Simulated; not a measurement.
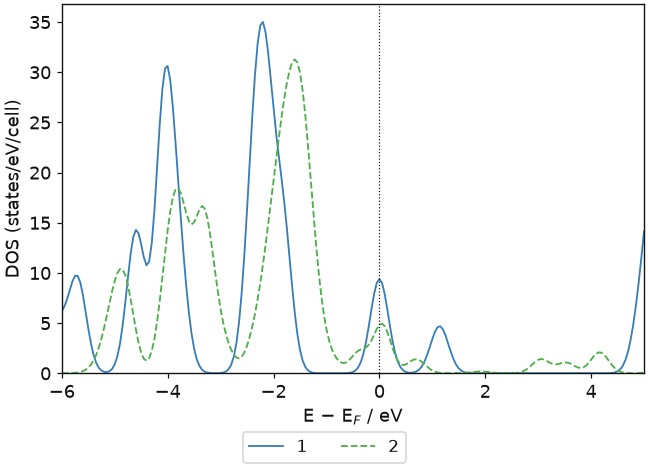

Densities of states of two runs on Cs₂AgAuCl₆, space group Fm-3m (No. 225), 10 atoms in the cell, each from its own Fermi level, built from the levels of each run's k mesh with Gaussians 0.4 eV wide, which blur the band edges.

Input of the base run:

```
crystal:
  lattice:
    - [0.0, 5.312224, 5.312224]
    - [5.312224, 0.0, 5.312224]
    - [5.312224, 5.312224, 0.0]
  atoms:
    - { symbol: Au, position: [0.0, 0.0, 0.0] }
    - { symbol: Ag, position: [0.5, 0.5, 0.5] }
    - { symbol: Cs, position: [0.75, 0.75, 0.75] }
    - { symbol: Cs, position: [0.25, 0.25, 0.25] }
    - { symbol: Cl, position: [0.7522, 0.7522, 0.2478] }
    - { symbol: Cl, position: [0.2478, 0.2478, 0.7522] }
    - { symbol: Cl, position: [0.2478, 0.7522, 0.7522] }
    - { symbol: Cl, position: [0.7522, 0.2478, 0.2478] }
    - { symbol: Cl, position: [0.7522, 0.2478, 0.7522] }
    - { symbol: Cl, position: [0.2478, 0.7522, 0.2478] }
  symmetry: { tolerance: 0.0003 }
kpoints:
  mp_grid: { grid: [3, 3, 3], shift: [0, 0, 0] }
magnetization:
  spin_polarized: false
scf:
  occupations: { method: fermi_dirac, width: 0.0676 }
hamiltonian:
  pseudopotentials: { kind: paw }
  xc: r2scan
basis:
  ecutwfc: 500
output:
  forces: true
  stress: true
  eigenvalues: true
```

Run as:
```bash
dft run input.yaml --threads 1 --pin off --max-ram 2560MiB --backend cpu --events-out ev --progress --plain --runs-dir out
```

The second run changes kpoints.mp_grid.grid from [3, 3, 3] to [1, 1, 1] and scf.max_iter from the default to 100.

**Which curve is the changed run?**

Curve 1. Both runs have no gap on their mesh. The coarser mesh has fewer levels, so its curve breaks up into taller, sparser peaks. The free energy rises by 329 meV an atom. The changed input is faulty (one k-point for a small cell), so its curve is no property of the material.

On the base run: The structure was built from a prototype or by substitution, so it need not be a known phase. Spin-orbit coupling is left out, which matters for Au.

Time and hardware: of two timed runs behind this (inputs of 10 atoms), the shorter needed 9.3 s of wall time and the longer 10 s, on one thread of Intel Xeon 6975P-C (Granite Rapids). The hosts were shared with other jobs. The program was a development build.
